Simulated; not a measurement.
System: Sn, space group P6_3/mmc (No. 194).

The given structure:
```cif
data_structure
_symmetry_space_group_name_H-M 'P 1'
_symmetry_Int_Tables_number 1
_cell_length_a 3.3573
_cell_length_b 3.3573
_cell_length_c 11.1207
_cell_angle_alpha 90.000
_cell_angle_beta 90.000
_cell_angle_gamma 120.000
_cell_volume 108.55
loop_
_atom_site_label
_atom_site_type_symbol
_atom_site_fract_x
_atom_site_fract_y
_atom_site_fract_z
_atom_site_occupancy
Sn1 Sn 0.00000 0.00000 0.00000 1
Sn2 Sn 0.00000 0.00000 0.50000 1
Sn3 Sn 0.33333 0.66667 0.25000 1
Sn4 Sn 0.66667 0.33333 0.75000 1
```

Input of one of the runs behind the figure:
```
crystal:
  lattice:
    - [3.3119104716, 0.0, 0.0]
    - [-1.6559552358, 2.8681986035, 0.0]
    - [0.0, 0.0, 10.9703714972]
  atoms:
    - { symbol: Sn, position: [1.0, 1.0, 1.0] }
    - { symbol: Sn, position: [1.0, 1.0, 0.5] }
    - { symbol: Sn, position: [0.3333333333, 0.6666666667, 0.25] }
    - { symbol: Sn, position: [0.6666666667, 0.3333333333, 0.75] }
hamiltonian:
  xc: r2scan
  pseudopotentials:
    kind: paw
    paw:
      Sn: "pseudopotentials/Sn.paw"
basis:
  ecutwfc: 500
  fft_grid_basis: typed
kpoints:
  mp_grid: { grid: [12, 12, 4], shift: [0, 0, 0] }
magnetization:
  spin_polarized: false
scf:
  occupations: { method: fermi_dirac, width: 0.1 }
  lower_state_search: "off"
output:
  stress: true
```

Launched with:
```bash
dft run input.yaml --threads 1 --pin off --max-ram 3584MiB --backend cpu --events-out ev --progress --plain --runs-dir out
```

Computed with an electronic-structure code: plane-wave DFT, scalar-relativistic PAW made under PBE with cores redone for the functional, no dispersion; the given relaxed cell is scaled uniformly, energy at zero smearing counts from the unscaled cell, pressure at the given Fermi-Dirac smearing is positive in compression. Level: r2SCAN, no spin polarisation.

- wave cutoff: 500 eV
- smearing width: 0.1 eV
- k mesh: 12×12×4

V(given) is 27.14 Å³/atom.

Describe the result: the energy change per atom against V/V(given). The V/V(given) takes the values 0.88, 0.92, 0.96, 1.00, 1.04, 1.08, 1.12.

A third-order Birch–Murnaghan fit gives V0 = 27.22 Å³/atom, B0 = 50 GPa and B′ = 4.7. The energy change per atom is 81.61 meV at V/V(given) 0.88 and 46.89 meV at 1.12; the lowest computed point is at V/V(given) 1.00 (0.00 meV), and no other minimum shows.

```tsv
V/V(given)	energy change per atom (meV)
0.88	81.61
0.92	34.05
0.96	8.39
1.00	0.00
1.04	5.32
1.08	21.65
1.12	46.89
```

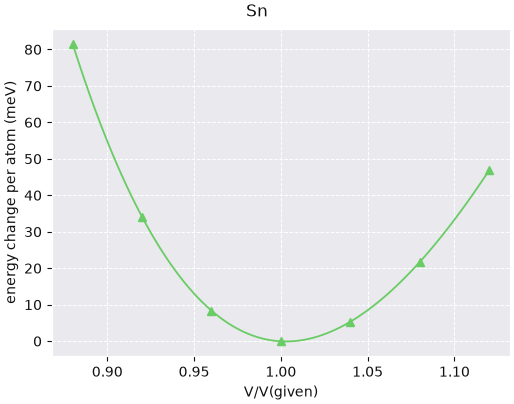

Cost: 7 timed runs behind this (r2SCAN equation of state; inputs of 4 atoms) took 27 to 50 s of wall time each (median 36 s), on one thread of Intel Xeon Platinum 8259CL (Skylake/Cascade Lake). The hosts were shared, and the program was a development build.
